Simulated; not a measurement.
Band-structure calculation of In2GaAs3 (part 1 of 2)

- system: In2GaAs3 (6 atoms in the cell)
- method: DFT, r2SCAN, plane waves, PAW, no spin polarisation

The structure was built on a prototype by a generator; it need not be a known phase. The geometry comes from this level: r2SCAN.

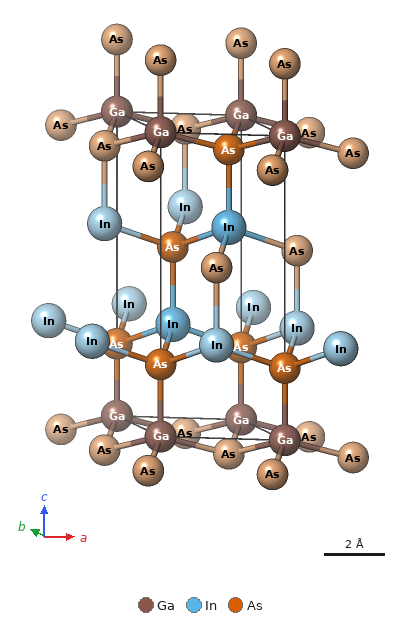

Fig. 1: The structure (ball-and-stick view of the cell of the calculation, seen slightly off an axis; neighbours outside the cell are drawn fainter).

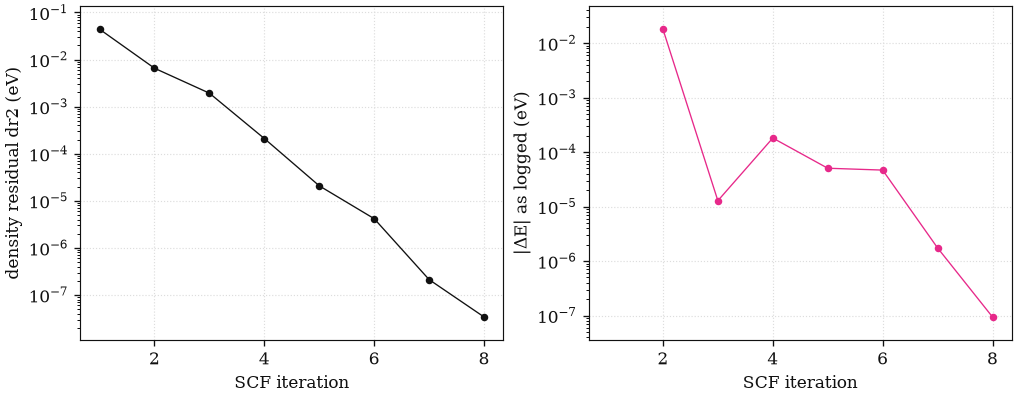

Fig. 2: Convergence of the self-consistent field: density residual dr2 and size of the energy change against the SCF iteration. The residual falls at every step.

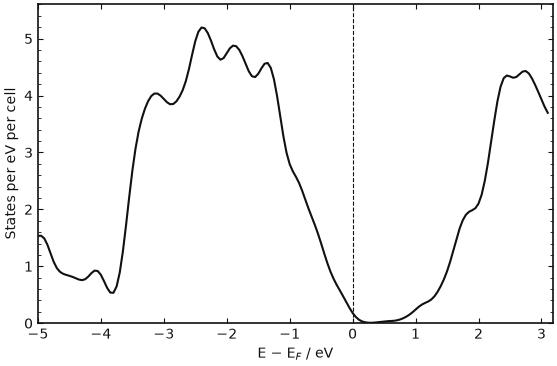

Fig. 3: Density of states (the curve is built from the levels of the k mesh with Gaussians 0.3 eV wide, which also blur the band edges), with energies from the Fermi level. Small ripples come from the finite k-point mesh.

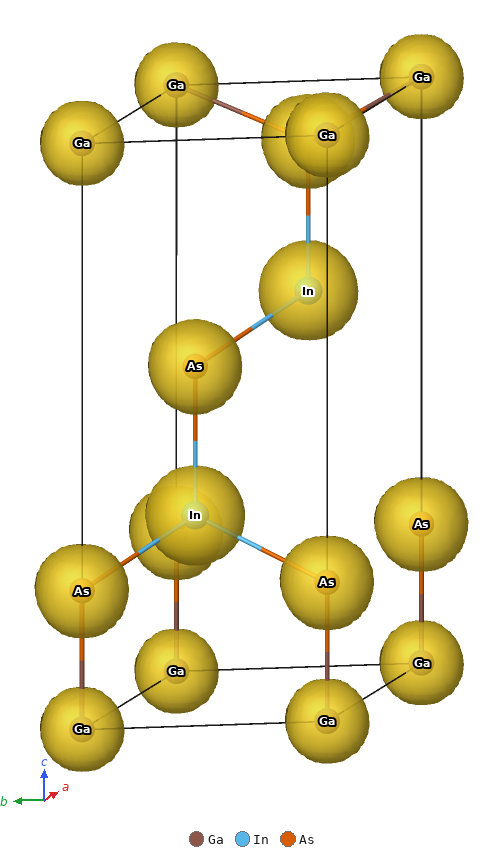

Fig. 4: Isosurface of the valence pseudo-density at 1 e/Å³ (yellow), seen at an oblique angle. Sticks mark near contacts. The outline is the cell set on symmetry axes. At this value the density breaks into separate islands; it holds about 70 % of the electrons treated as valence (semicore included). It is pinched off along the Ga–As (2.45 Å), In–As (2.61 Å) and Ga–As (2.55 Å) contacts. On the grid the lowest density along these lines, outside the cores, is 0.46 e/Å³ (Ga–As, 2.45 Å), 0.42 e/Å³ (In–As, 2.61 Å) and 0.41 e/Å³ (Ga–As, 2.55 Å). The fields are those of the smooth PAW valence density.

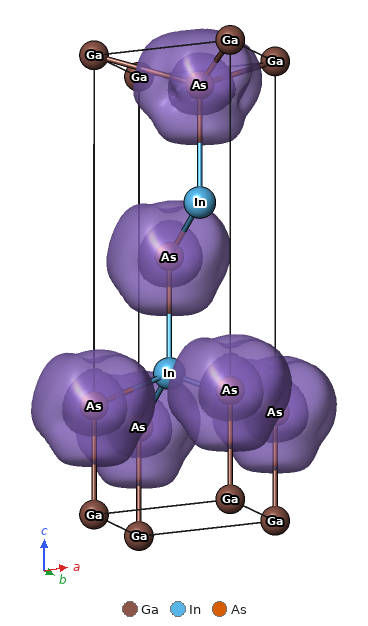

Fig. 5: Isosurface of the ELF at 0.6 (purple), seen at an oblique angle. Core shells and regions of very low density are left out. Sticks mark near contacts. The outline is the cell set on symmetry axes. Values along the shortest contacts: Ga–As (2.45 Å): the ELF peaks at about 0.80 between the atoms, as expected for localised, shared-pair bonding.

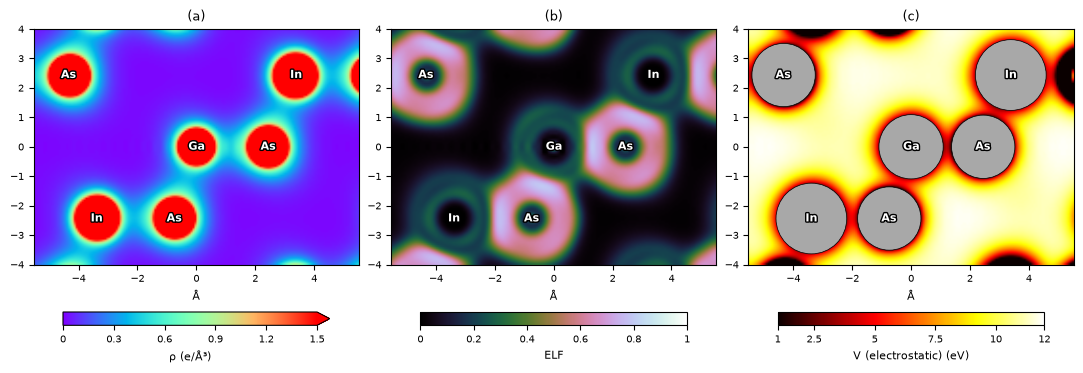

Fig. 6: (a) valence charge density (pseudo); (b) ELF; (c) electrostatic potential (local pseudopotential plus Hartree) felt by an electron on the (110) plane of the conventional cell. Grey discs, where drawn, cover atomic cores. The section cuts through Ga, In and As sites. Ga–As (2.55 Å): ρ at the midpoint is about 0.43 e/Å³; the ELF peaks at about 0.80 between the atoms, which marks a covalent bond. Away from the nuclei the density in this plane falls to 0.008 e/Å³ at its lowest. Outside the cores the potential energy rises away from the atoms and is highest about 2.6 Å from the nearest atoms; outside the discs it spans about 10 eV, and its zero is arbitrary.

These pictures come from the run below.

Input file
```yaml
crystal:
  lattice:
    - [4.2200977489, 0.0, 0.0]
    - [-2.1100488744, 3.654711857, 0.0]
    - [0.0, 0.0, 10.347108388]
  atoms:
    - { symbol: Ga, position: [0.0, 0.0, 0.000459672] }
    - { symbol: In, position: [0.6666666667, 0.3333333333, 0.6732884309] }
    - { symbol: In, position: [0.3333333333, 0.6666666667, 0.3277751303] }
    - { symbol: As, position: [0.6666666667, 0.3333333333, 0.9290527123] }
    - { symbol: As, position: [0.3333333333, 0.6666666667, 0.5820961416] }
    - { symbol: As, position: [0.0, 0.0, 0.2373279127] }
kpoints:
  mp_grid: { grid: [12, 12, 4] }
  band_path:
    path:
      - [0.0, 0.0, 0.0]
      - [0.5, 0.0, 0.0]
      - [0.3333333333, 0.3333333333, 0.0]
      - [0.0, 0.0, 0.5]
      - [0.5, 0.0, 0.5]
      - [0.3333333333, 0.3333333333, 0.5]
      - [0.0, 0.0, 0.05]
    npoints: 1
hamiltonian:
  xc: r2scan
scf:
  occupations: { method: fermi_dirac, width: 0.02 }
  n_extra_bands: 5
output:
  forces: true
  stress: true
  eigenvalues: true
  write_density: true
  write_potential: true
  elf: true
  volumetric_format: npy
```

Run as:
```bash
dft run input.yaml --threads 4 --pin off --max-ram 6451MiB --backend cpu --events-out ev --progress --plain --runs-dir out
```

Log
```
scf.n_extra_bands = 5 over 42 filled bands (N_el = 84.0): the run solves 47 bands
Engine: dft, x86_64-unknown-linux-gnu
Pseudopotentials: kind: paw
Pseudopotential: Ga, paw, valence charge 13, recommended cutoff 500 eV (meta_gga), Ga.paw
Pseudopotential: In, paw, valence charge 13, recommended cutoff 500 eV (meta_gga), In.paw
Pseudopotential: As, paw, valence charge 15, recommended cutoff 500 eV (meta_gga), As.paw
Functional definition: r2SCAN
  parameter k0 = 0.174
  parameter k1 = 0.065
  parameter a1 = 4.9479
  exchange = r2scan_x(k0 = k0, k1 = k1, a1 = a1)
  correlation = r2scan_c
Crystal: 6 atoms, lattice volume = 159.586 Å³
Basis set: ecut = 500 eV, 4075 PW (Γ), exchange–correlation on 128×128×320 points (64 copies of the dense FFT grid, shifted against one another)
Bands: 47, of which v1, the nominal top of the filled ones, is band 42 counted from 1 (41 counted from 0)
Symmetry: 6 space group operations
Space group: P3m1 (ITA 156), of the structure as read, at distance tolerance 5.4e-5 Å
k-points: 69 of 576 (time reversal used)
Non-local potential: Ga, projectors of the file, l = 0: 2, l = 1: 2, l = 2: 3, l = 3: 1
Non-local potential: In, projectors of the file, l = 0: 2, l = 1: 2, l = 2: 2, l = 3: 2
Non-local potential: As, projectors of the file, l = 0: 2, l = 1: 2, l = 2: 3, l = 3: 1
PAW form: soft (Blöchl's): semilocal exchange-correlation on the pseudo side does not see the compensation charge
PAW frozen core: Ga, regenerated for the run's functional (the file was generated under x = pbe(κ = 0.804, μ = 0.2195149727645171), c = pbe(β = 0.06672455060314922))
PAW frozen core: In, regenerated for the run's functional (the file was generated under x = pbe(κ = 0.804, μ = 0.2195149727645171), c = pbe(β = 0.06672455060314922))
PAW frozen core: As, regenerated for the run's functional (the file was generated under x = pbe(κ = 0.804, μ = 0.2195149727645171), c = pbe(β = 0.06672455060314922))
PAW one-centre angular grid: Ga, 590 points (default); XC on 160 Gauss nodes
PAW one-centre angular grid: In, 590 points (default); XC on 289 of its mesh's 2783 points in the sphere
PAW one-centre angular grid: As, 590 points (default); XC on 160 Gauss nodes
Initial density: superposition of atomic densities (neutral atoms: chi_scale 0, normalization atom), corrected by the library's trained network
Initial wavefunctions: pseudopotential atomic-orbital guess
Functional: x = r2scan, c = r2scan; τ floored in thin density (d = 2e-4 eV/Å³)
SCF iter   1: F=—  HF=-29609.920889 eV  |F-HF|=—  |Δ(HF+E_count)|=         —  Δρ=6.66e-3  dr2=4.41e-2  dr2_τ=2.04e-2  ethr=1.77e-3  ⟨swp⟩=6.8  Hψ=12839  notcnv=0
preconditioner: auto → Resta (q_TF=auto, 2.452 Å⁻¹)  ε∞=3.5  [insulator: Δε(μ)=0.055 eV  Ē_g=13.800 eV  σ=0.020 eV  W_gap=0.57  n_scr=38 (ndim 8)  ℏωp=21.6 eV  f_vac=0.105  D(μ)=0.08/eV (n_scr^D=0)  ε∞_Penn≈3.5]
SCF iter   2: F=—  HF=-29609.938879 eV  |F-HF|=—  |Δ(HF+E_count)|=   1.80e-2  Δρ=2.38e-3  dr2=6.54e-3  dr2_τ=1.90e-4  ethr=5.25e-5  ⟨swp⟩=3.0  Hψ=7312  notcnv=0  defer=67
SCF iter   3: F=—  HF=-29609.938892 eV  |F-HF|=—  |Δ(HF+E_count)|=   1.28e-5  Δρ=1.34e-3  dr2=1.93e-3  dr2_τ=2.96e-5  ethr=7.79e-6  ⟨swp⟩=2.1  Hψ=5323  notcnv=0  defer=67
SCF iter   4: F=—  HF=-29609.939073 eV  |F-HF|=—  |Δ(HF+E_count)|=   1.81e-4  Δρ=3.07e-4  dr2=2.10e-4  dr2_τ=3.09e-6  ethr=2.30e-6  ⟨swp⟩=2.0  Hψ=4825  notcnv=0  defer=67
SCF iter   5: F=—  HF=-29609.939124 eV  |F-HF|=—  |Δ(HF+E_count)|=   5.05e-5  Δρ=8.88e-5  dr2=2.08e-5  dr2_τ=3.49e-7  ethr=2.50e-7  ⟨swp⟩=2.0  Hψ=5040  notcnv=0  defer=67
SCF iter   6: F=—  HF=-29609.939170 eV  |F-HF|=—  |Δ(HF+E_count)|=   4.67e-5  Δρ=4.40e-5  dr2=4.17e-6  dr2_τ=5.32e-8  ethr=2.48e-8  ⟨swp⟩=2.0  Hψ=6081  notcnv=0  defer=67
SCF iter   7: F=—  HF=-29609.939172 eV  |F-HF|=—  |Δ(HF+E_count)|=   1.74e-6  Δρ=9.31e-6  dr2=2.12e-7  dr2_τ=7.27e-9  ethr=4.97e-9  ⟨swp⟩=2.0  Hψ=5385  notcnv=0  defer=67
SCF iter   8: F=-29609.939172 eV  HF=-29609.939172 eV  |F-HF|=3.18e-9  |Δ(HF+E_count)|=   9.40e-8  Δρ=3.76e-6  dr2=3.41e-8  dr2_τ=7.82e-10  ethr=1.19e-10  ⟨swp⟩=13.6  Hψ=22299  notcnv=0
SCF 1 converged in 8 iterations: F = -29609.939172 eV  dr2 = 3.41e-8
  greatest PAW one-centre occupation: 0.999 electrons in one spin orbital (limit 2), on the As atom at site 3 (counted from 0), in its partial waves of l = 2
NSCF: frozen V_eff on 7 k-points
SCF converged after 8 iterations
Free energy (F): -29609.939172 eV
Harris-Foulkes:  -29609.939172 eV  (|F-HF|=3.18e-9)
Internal energy: -29609.939062 eV  (E = F + TS)
E sigma→0 (E₀):  -29609.939117 eV
Entropy (-TS):   -0.000110 eV (-0.018 meV/atom)
Fermi energy:    7.490079 eV
--- Per-component energies (eV) ---
  E_band       = -1016.569394
  E_kinetic    = 910.142799
  E_local      = -10649.124581  (includes V_loc(G=0)·N_el)
  E_nonlocal   = -846.848537
  E_hartree    = 5228.672056
  E_xc         = -685.678578
  E_vxc        = -524.341238  (∫ρ·V_xc dr)
  E_paw        = -15918.465751  (= ΣΔE_a)
  E_vpaw       = -394.760077  (= ΣTr[D̂ρ^β])
  E_aug_tail   = -0.000042  (compensation charges beyond the density's cutoff)
  E_vtau       = 31.026161  (kinetic-family band-sum trace: ∫τ·v_τ [+ j·A + Jᵃ·Aᵃ] dr)
  E_ewald      = -7645.542226
  E_core_change = -3.094201  (= ΣΔE_core)
  E_smearing   = -0.000110  (= −TS)
  E_closure    = 0.000000  (closes the sum)
  Σ components = -29609.939172   (vs F -29609.939172, Δ=0.00e0)
--- Forces (eV/Å), atoms counted from 1 ---
  atom   1  Ga     0.00000000    -0.00000000     0.01924411
  atom   2  In     0.00000000    -0.00000000    -0.00863372
  atom   3  In     0.00000000    -0.00000000    -0.00525731
  atom   4  As    -0.00000000     0.00000000    -0.01745996
  atom   5  As    -0.00000000     0.00000000     0.00787050
  atom   6  As    -0.00000000     0.00000000     0.00423198
  max |Σ_I F_I| component: 4.40e-6 eV/Å
--- Stress (GPa, compression-positive) ---
       -0.077915      -0.000000       0.000000
       -0.000000      -0.077915      -0.000000
        0.000000      -0.000000       0.105407
  P = ⅓ Tr σ = -0.0168 GPa (-0.168 kbar)
--- Band table (eV; the first three rows and the last of 69) ---
```

Run time: the r2SCAN single point behind this (6 atoms in its input) took 43 s of wall time on 4 threads of AMD EPYC (Zen 3), with a peak memory of 1.1 GiB. The host was shared, so the time is rough. The program was a development build.
